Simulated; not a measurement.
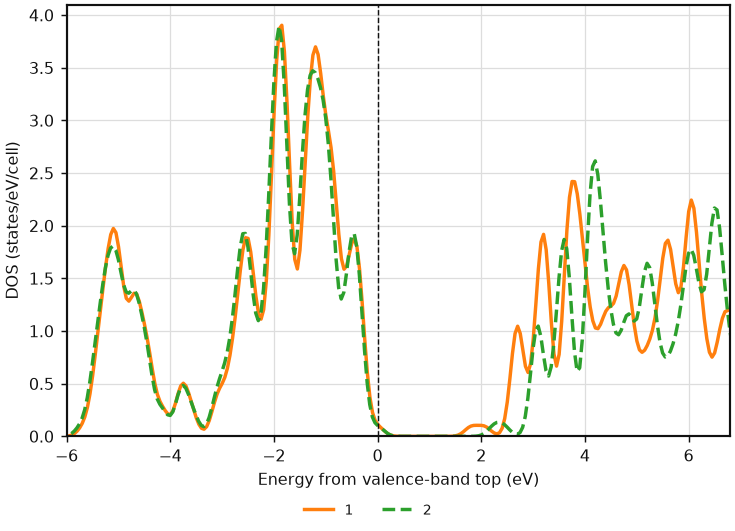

Total densities of states of TlBr, space group Pm-3m (No. 221), 2 atoms in the cell, CsCl type, hydrostatic strain −1.0%, by two methods on the same cell. The curves are built from the levels of the k mesh with Gaussians 0.3 eV wide, which also blur the band edges. Each is counted from its own valence-band top.

Q: Which curve is which? The methods: PBE, r2SCAN.

A: 1 is PBE; 2 is r2SCAN. PBE gives a gap of 1.81 eV and r2SCAN gives a gap of 2.25 eV.

Settings. PBE: DFT, PBE, plane waves, PAW, no spin polarisation, 6×6×6 k mesh, 420 eV cutoff, Fermi-Dirac smearing of 0.02 eV. r2SCAN: DFT, r2SCAN, plane waves, PAW, no spin polarisation, 6×6×6 k mesh, 500 eV cutoff.

Spin-orbit coupling is left out, which matters for Tl.

Wall times with 2 atoms in the input: PBE single point, 0.6 s; r2SCAN single point, 1.2 s. They ran on 4 threads of Arm Neoverse V1. This isn't a like-for-like benchmark. The hosts were shared, and the program was a development build.
